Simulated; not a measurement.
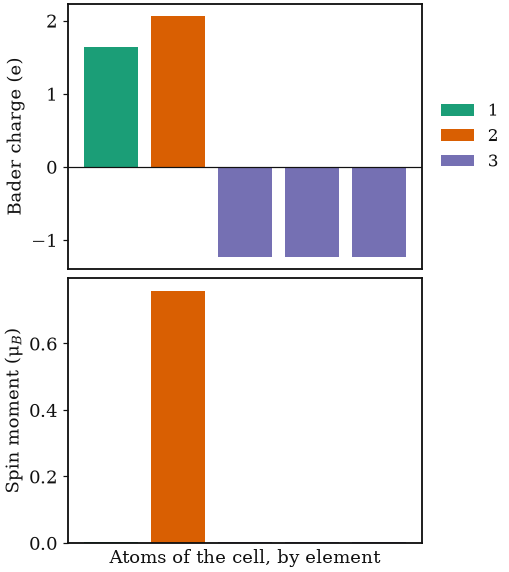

Bader charges of the atoms (positive: electrons lost), with their spin moments below.

Structure: CaVO₃, space group Pm-3m (No. 221), 5 atoms in the cell.

Method: DFT with PBE, PAW plane waves, spin-polarised, 6×6×6 k mesh, 420 eV cutoff, Fermi-Dirac smearing of 0.1 eV.

Question: Which number is which element?

Answer: 1 is Ca; 2 is V; 3 is O. The Bader charges are V +2.06 e, Ca +1.64 e and O −1.23 e.

The structure was built from a prototype or by substitution, so it need not be a known phase. The cell is at −20 GPa in this functional.

The run behind this (5 atoms in its input) took 29 s on one thread of AMD EPYC 9R45 (Zen 5). The host was shared with other jobs. The program was a development build.
